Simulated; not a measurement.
**Mg₃O: a changed input and its effect**

System: Mg₃O (Pm-3m, 4 atoms in the cell).
Method of run 1: DFT PBE, scalar-relativistic, plane waves, PAW, no spin polarisation.

The structure was made by swapping elements on the sites of another compound; it need not be a known phase. Text and figures count atoms from 1; the logs count them from 0 in places.

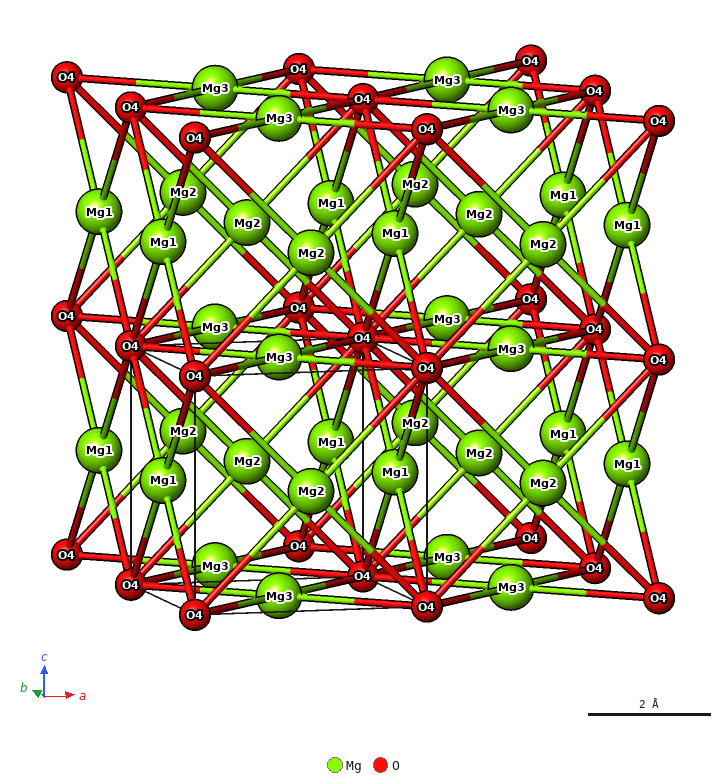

Fig. 1: The structure as given in the input (ball-and-stick view of the cell of the calculation, repeated 2 × 2 × 2, seen slightly off an axis; atoms are numbered from 1 in the order of the input).

## Input, run 1
```yaml
crystal:
  lattice:
    - [3.9592986307, 0.0, 0.0]
    - [0.0, 3.9592986307, 0.0]
    - [0.0, 0.0, 3.9592986307]
  atoms:
    - { symbol: Mg, position: [0.0, 0.5, 0.5] }
    - { symbol: Mg, position: [0.5, 0.0, 0.5] }
    - { symbol: Mg, position: [0.5, 0.5, 0.0] }
    - { symbol: O, position: [0.0, 0.0, 0.0] }
basis:
  ecutwfc: 420
kpoints:
  mp_grid: { grid: [4, 4, 4] }
hamiltonian:
  xc: pbe
scf:
  occupations: { method: gaussian, width: 0.1 }
  lower_state_search: "off"
output:
  forces: true
  stress: true
  eigenvalues: true
```

Launched with:
```bash
dft run input.yaml --threads 1 --pin off --max-ram 2560MiB --backend cpu --events-out ev --progress --plain --runs-dir out
```

Hardware: 1 thread of Intel Xeon @ 2.50GHz (Skylake/Cascade Lake), 192 GiB of memory available, shared host.

## Output, shortened to warnings, some set-up lines, iterations and results (run 1)
```
Basis set: ecut = 420 eV, 1213 PW (Γ), exchange–correlation on 54×54×54 points (8 copies of the dense FFT grid, shifted against one another)
Symmetry: 48 space group operations
k-points: 10 of 64
Initial density: superposition of atomic densities (neutral atoms: chi_scale 0, normalization atom), corrected by the library's trained network
[...]
SCF iter   1: F=—  HF=-6336.543974 eV  |F-HF|=—  |Δ(HF+E_count)|=         —  Δρ=2.18e-3  dr2=3.14e-3  ethr=1.77e-3  ⟨swp⟩=5.7  Hψ=980  notcnv=0
SCF iter   2: F=—  HF=-6336.543470 eV  |F-HF|=—  |Δ(HF+E_count)|=   5.04e-4  Δρ=2.13e-3  dr2=3.25e-3  ethr=8.72e-6  ⟨swp⟩=1.7  Hψ=387  notcnv=0
SCF iter   3: F=—  HF=-6336.543174 eV  |F-HF|=—  |Δ(HF+E_count)|=   2.96e-4  Δρ=8.35e-4  dr2=4.95e-4  ethr=8.72e-6  ⟨swp⟩=2.0  Hψ=238  notcnv=0  defer=1
SCF iter   4: F=—  HF=-6336.543200 eV  |F-HF|=—  |Δ(HF+E_count)|=   2.63e-5  Δρ=3.74e-4  dr2=9.44e-5  ethr=1.38e-6  ⟨swp⟩=2.0  Hψ=272  notcnv=0  defer=1
SCF iter   5: F=—  HF=-6336.543117 eV  |F-HF|=—  |Δ(HF+E_count)|=   8.36e-5  Δρ=2.55e-4  dr2=5.32e-5  ethr=2.62e-7  ⟨swp⟩=1.0  Hψ=219  notcnv=0  defer=1
SCF iter   6: F=—  HF=-6336.543111 eV  |F-HF|=—  |Δ(HF+E_count)|=   6.09e-6  Δρ=1.55e-4  dr2=2.03e-5  ethr=1.48e-7  ⟨swp⟩=1.1  Hψ=220  notcnv=0  defer=1
SCF iter   7: F=—  HF=-6336.543107 eV  |F-HF|=—  |Δ(HF+E_count)|=   3.07e-6  Δρ=7.02e-5  dr2=4.28e-6  ethr=5.64e-8  ⟨swp⟩=1.7  Hψ=232  notcnv=0  defer=1
SCF iter   8: F=-6336.543107 eV  HF=-6336.543107 eV  |F-HF|=5.71e-9  |Δ(HF+E_count)|=   7.49e-7  Δρ=3.32e-6  dr2=9.04e-9  ethr=2.78e-10  ⟨swp⟩=4.1  Hψ=873  notcnv=0
SCF 1 converged in 8 iterations: F = -6336.543107 eV  dr2 = 9.04e-9
SCF converged after 8 iterations
Free energy (F): -6336.543107 eV
Harris-Foulkes:  -6336.543107 eV  (|F-HF|=5.71e-9)
Internal energy: -6336.532456 eV  (E = F + TS)
E sigma→0 (E₀):  -6336.537781 eV
Entropy (-TS):   -0.010651 eV (-2.663 meV/atom)
Fermi energy:    8.025803 eV
--- Per-component energies (eV) ---
  E_band       = -1021.229204
  E_kinetic    = 399.652027
  E_local      = -4821.257215  (includes V_loc(G=0)·N_el)
  E_nonlocal   = 335.838941
  E_hartree    = 1693.958797
  E_xc         = -161.138697
  E_vxc        = -206.896405  (∫ρ·V_xc dr)
  E_paw        = -1033.073399  (= ΣΔE_a)
  E_vpaw       = -116.485747  (= ΣTr[D̂ρ^β])
  E_aug_tail   = 0.002216  (compensation charges beyond the density's cutoff)
  E_ewald      = -2750.515126
  E_smearing   = -0.010651  (= −TS)
  E_closure    = 0.000000  (closes the sum)
  Σ components = -6336.543107   (vs F -6336.543107, Δ=0.00e0)
--- Forces (eV/Å), atoms counted from 1 ---
  atom   1  Mg     0.00000000     0.00000000     0.00000000
  atom   2  Mg    -0.00000000    -0.00000000     0.00000000
  atom   3  Mg    -0.00000000     0.00000000     0.00000000
  atom   4  O      0.00000000    -0.00000000    -0.00000000
  max |Σ_I F_I| component: 3.62e-29 eV/Å
--- Stress (GPa, compression-positive) ---
        7.661230      -0.000000       0.000000
       -0.000000       7.661230       0.000000
        0.000000       0.000000       7.661230
  P = ⅓ Tr σ = 7.6612 GPa (76.612 kbar)
```

For run 2 the input was changed thus:
```diff
-    - { symbol: O, position: [0.0, 0.0, 0.0] }
+    - { symbol: O, position: [0.0, 0.0, 0.0], spin: 1.0 }
+  populations: true
+magnetization:
+  spin_polarized: true
```

Predict how the results change.

The energy is the same within 0.01 meV per atom. With spin allowed, the absolute moment of the cell comes to 0.00 μB. The SCF takes 15 iterations against 8. The two runs start from different initial densities, which also moves the count.

## Output, shortened to warnings, some set-up lines, iterations and results (run 2)
```
WARN: the starting moments were not kept: the SCF closed with an absolute magnetisation of 4.6e-6 μB, where they sum to 1 μB in size (1 site). That is at most 0.1 of that sum. Measured as dr2_m measures the in/out step, that magnetisation stands 2.5e-12 eV from none, at or under the dr2_threshold of 1.0e-7 eV: it is no larger than a step whose dr2_m would equal this threshold. The system may hold …
Basis set: ecut = 420 eV, 1213 PW (Γ), exchange–correlation on 54×54×54 points (8 copies of the dense FFT grid, shifted against one another)
Symmetry: 48 space group operations
k-points: 10 of 64
Initial density: superposition of atomic densities (chi_scale 0.1, normalization cell, long waves kept (reshape's long-wave potential 0.05 eV rms))
[...]
SCF iter   1: F=—  HF=-6341.274131 eV  |F-HF|=—  |Δ(HF+E_count)|=         —  Δρ=1.26e-1 (↑1.26e-1 ↓8.25e-2)  dr2=3.67e1  dr2_m=2.90e-1  M=0.378 μB ∫|m|=0.497 μB  β_m=0.30  …
SCF iter   2: F=—  HF=-6336.654640 eV  |F-HF|=—  |Δ(HF+E_count)|=    4.62e0  Δρ=4.43e-2 (↑1.72e-2 ↓4.43e-2)  dr2=1.37e0  dr2_m=2.61e-1  M=0.166 μB ∫|m|=0.303 μB  β_m=0.30  …
SCF iter   3: F=—  HF=-6336.554983 eV  |F-HF|=—  |Δ(HF+E_count)|=   9.97e-2  Δρ=2.30e-2 (↑1.72e-2 ↓2.30e-2)  dr2=4.13e-1  dr2_m=1.59e-1  M=0.126 μB ∫|m|=0.263 μB  β_m=0.30  …
SCF iter   4: F=—  HF=-6336.527416 eV  |F-HF|=—  |Δ(HF+E_count)|=   2.76e-2  Δρ=2.05e-2 (↑2.05e-2 ↓7.52e-3)  dr2=2.04e-1  dr2_m=9.99e-2  M=0.128 μB ∫|m|=0.225 μB  β_m=0.30  …
SCF iter   5: F=—  HF=-6336.504728 eV  |F-HF|=—  |Δ(HF+E_count)|=   2.27e-2  Δρ=1.14e-2 (↑1.08e-2 ↓1.14e-2)  dr2=1.32e-2  dr2_m=6.56e-2  M=0.116 μB ∫|m|=0.190 μB  β_m=0.30  …
[... 6 lines ...]
SCF iter  12: F=-6336.543106 eV  HF=-6336.543106 eV  |F-HF|=2.14e-7  |Δ(HF+E_count)|=   6.84e-6  Δρ=1.25e-5 (↑1.25e-5 ↓1.22e-5)  dr2=9.41e-9  dr2_m=7.97e-8  M=0.001 μB …
SCF iter  13: F=-6336.543107 eV  HF=-6336.543107 eV  |F-HF|=7.26e-9  |Δ(HF+E_count)|=   4.93e-7  Δρ=2.55e-6 (↑2.55e-6 ↓2.25e-6)  dr2=2.75e-9  dr2_m=2.34e-9  M=0.000 μB …
SCF iter  14: F=-6336.543107 eV  HF=-6336.543107 eV  |F-HF|=1.08e-10  |Δ(HF+E_count)|=   1.45e-8  Δρ=4.49e-7 (↑2.67e-7 ↓4.49e-7)  dr2=1.24e-10  dr2_m=4.08e-11  M=-0.000 μB …
SCF iter  15: F=-6336.543107 eV  HF=-6336.543107 eV  |F-HF|=2.73e-12  |Δ(HF+E_count)|=  1.94e-10  Δρ=5.87e-8 (↑5.42e-8 ↓5.87e-8)  dr2=3.14e-12  dr2_m=1.06e-12  M=0.000 μB …
SCF 1 converged in 15 iterations: F = -6336.543107 eV  dr2 = 3.14e-12
SCF converged after 15 iterations
Magnetization: 0.0000 μB (18.0000 up, 18.0000 down)
Absolute magnetization: 0.0000 μB (∫|ρ↑−ρ↓|, with the PAW one-centre terms)
Spin contamination: 0.0000 ħ² per cell (⟨S²⟩ above its minimum at these occupations)
Per-site moments (μB) at R_I (Å): [(7.085812518493991e-7, 1.1548543505856153), (7.085812520451479e-7, 1.1548543505856153), (7.085812514857453e-7, 1.1548543505856153), (1.0093344779230218e-6, 1.1548543505856153)]
Free energy (F): -6336.543107 eV
Harris-Foulkes:  -6336.543107 eV  (|F-HF|=2.73e-12)
Internal energy: -6336.532456 eV  (E = F + TS)
E sigma→0 (E₀):  -6336.537781 eV
Entropy (-TS):   -0.010650 eV (-2.663 meV/atom)
Fermi energy:    8.025810 eV
--- Per-component energies (eV) ---
  E_band       = -1021.229154
  E_kinetic    = 399.651488
  E_local      = -4821.255692  (includes V_loc(G=0)·N_el)
  E_nonlocal   = 335.838730
  E_hartree    = 1693.957872
  E_xc         = -161.138620
  E_vxc        = -206.896309  (∫ρ·V_xc dr)
  E_paw        = -1033.073325  (= ΣΔE_a)
  E_vpaw       = -116.485385  (= ΣTr[D̂ρ^β])
  E_aug_tail   = 0.002216  (compensation charges beyond the density's cutoff)
  E_ewald      = -2750.515126
  E_smearing   = -0.010650  (= −TS)
  E_closure    = -0.000000  (closes the sum)
  Σ components = -6336.543107   (vs F -6336.543107, Δ=0.00e0)
--- Forces (eV/Å), atoms counted from 1 ---
  atom   1  Mg     0.00000000     0.00000000     0.00000000
  atom   2  Mg     0.00000000    -0.00000000    -0.00000000
  atom   3  Mg     0.00000000    -0.00000000     0.00000000
  atom   4  O     -0.00000000     0.00000000     0.00000000
  max |Σ_I F_I| component: 1.26e-28 eV/Å
--- Stress (GPa, compression-positive) ---
        7.661168      -0.000000       0.000000
       -0.000000       7.661168       0.000000
        0.000000       0.000000       7.661168
  P = ⅓ Tr σ = 7.6612 GPa (76.612 kbar)
--- Löwdin populations: 4 sites ---
  site symbol       q [e]    m [muB]
     0     Mg      9.2350     0.0000
     1     Mg      9.2350     0.0000
     2     Mg      9.2350     0.0000
     3      O      7.1960     0.0000
  spilling = 0.030526 (of n_electrons = 36.000000)
```

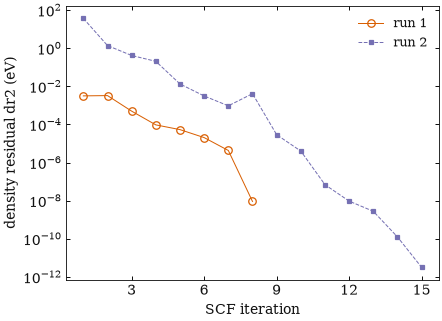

Fig. 2: Convergence of the two runs: density residual dr2 against the SCF iteration. Run 1 takes 8 iterations in all, and run 2 takes 15.

## The two runs side by side

```tsv
quantity	run 1	run 2
outcome	converged	converged
free energy per atom (eV)	−1584.1358	−1584.1358
energy per atom, smearing taken to zero (eV)	−1584.1344	−1584.1344
gap on the mesh (eV)	0.00	0.00
pressure (GPa)	7.66	7.66
largest force (eV/Å)	0.000	0.000
SCF iterations	8	15
irreducible k-points	10	10
plane waves at Γ	1213	1213
net moment of the cell (μB)	–	0.00
absolute moment of the cell (μB)	–	0.00
wall time (shared host)	1.9 s	4.3 s
```

For both runs: The cell is under a pressure of 7.7 GPa at this level, so it is not at its volume of zero pressure. For run 2: Warnings: starting moments were lost or changed.
